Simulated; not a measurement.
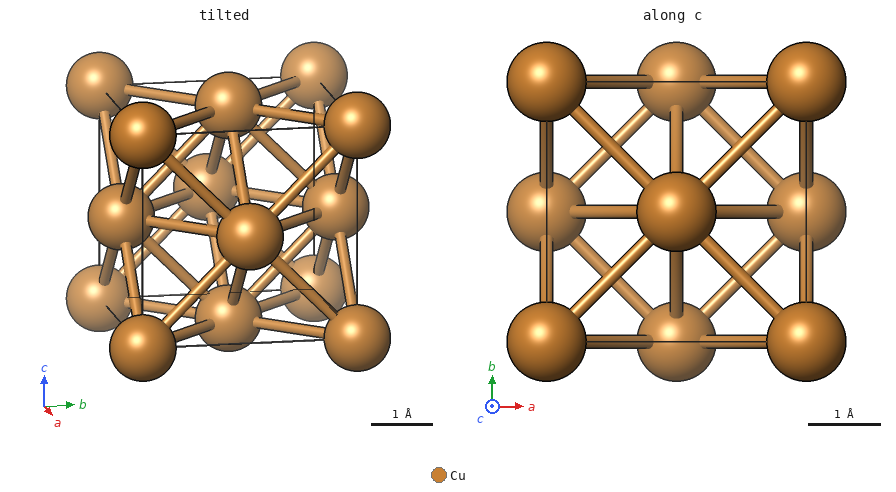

Structure drawing (ball-and-stick), viewed slightly off an axis and along the c axis. Lines trace the edges of the conventional unit cell.

Cu, face-centred cubic (Cu type), space group Fm-3m (No. 225), a = 3.630 Å, b = 3.630 Å, c = 3.630 Å, α = 90.00°, β = 90.00°, γ = 90.00°. The cell started as a structure based on an entry of the Crystallography Open Database. Earlier steps of the study, as a rule a relaxation of our own, may have changed the cell and positions, so they can lie some per cent off the listed ones. It went into a calculation with the program.

This one geometry was computed with an electronic-structure code (DFT, plane waves, PAW) at three levels of theory: r2SCAN, PBE and PBEsol.

### Which level gives the highest pressure at this volume, and what does that say about its equilibrium volume?

Highest: PBE (0.0 GPa), which points to the largest equilibrium volume. Lowest, with the smallest volume: PBEsol (-8.1 GPa). Levels within 0.5 GPa of each other can't be told apart.

### How does the band gap change with the level of theory?

All levels give a metal.

### Collect the results in a table.

| level | cutoff (eV) | k-mesh of the run's cell | gap (eV) | pressure (GPa) |
| --- | --- | --- | --- | --- |
| r2SCAN | 500 | 24×24×24 | metal | -6.4 |
| PBE | 420 | 24×24×24 | metal | 0.0 |
| PBEsol | 420 | 24×24×24 | metal | -8.1 |

Gaps are taken on the k-mesh, the band path or extra points of each run.

Wall times: PBE single point, 1.8 min; PBEsol single point, 1.8 min; r2SCAN single point, 3 min. They ran on one thread of Intel Xeon at 2.5 GHz (Skylake/Cascade Lake). Launch command: `dft run input.yaml --threads 1 --pin off --max-ram 2560MiB --backend cpu --events-out ev --progress --plain --runs-dir out`. The times give a sense of scale, and aren't a controlled comparison. The hosts were shared with other jobs. The program was a development build.
